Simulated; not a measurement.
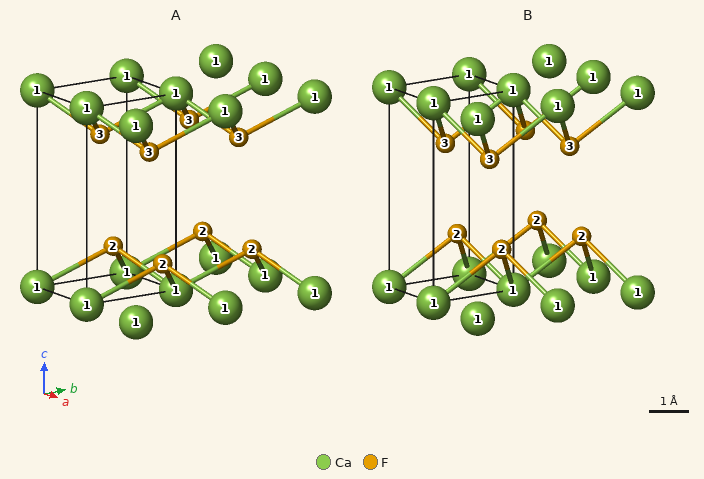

Two geometries of solid CaF₂ (a generated structure, set up in P-3m1), drawn at one scale. One is the start of a relaxation, the other its converged end. Style: ball-and-stick. Shown: the cell of the calculation, repeated 2 × 2 × 1 with one cell outlined, slightly off an axis.

These are results of DFT, PBE, PAW with the program's default frozen-core files, scalar-relativistic, not measurements. Settings: plane-wave cutoff 420 eV; k-point mesh 13 × 13 × 7; occupations fermi dirac; smearing width 0.05 eV; no spin polarisation; cell and atoms relaxed; force threshold 0.005 eV/Å; at most 80 steps.

### Which one is relaxed?

Structure A is the relaxed one. Case: cell and atoms relaxed from a first guess. The energy falls by 244 meV per atom in 15 accepted moves (21 points after the start). The largest force component goes from 1.2 to 0.00047 eV/Å. Pressure: 4.24 GPa at the start and 0.01 GPa at the end. The SCF was repeated 6 times at an unchanged geometry on a basis and grid sized afresh for the cell, which shifted the energy by 25.4 meV per atom at most. The largest moves relative to the cell, 0.31 Å, are those of F2 and F3. F2 goes along −c. Ca stays in place. Cell: a = b 3.231 → 3.609 Å (+11.7 %), c 5.170 → 5.090 Å (−1.5 %). Volume +22.8 %. Among the contacts that change: Ca1–Ca1 3.231 → 3.609 Å, Ca1–F2 2.269 → 2.293 Å. Bond angles that change, for instance: F2–Ca1–F3 89.2° → 76.2°, Ca1–F2–Ca1 90.8° → 103.8°, F2–Ca1–F2 90.8° → 103.8°. The space group stays P-3m1 (No. 164).

The run behind this (3 atoms in its input) took 68 s on one thread (processor not recorded). The program was a development build.
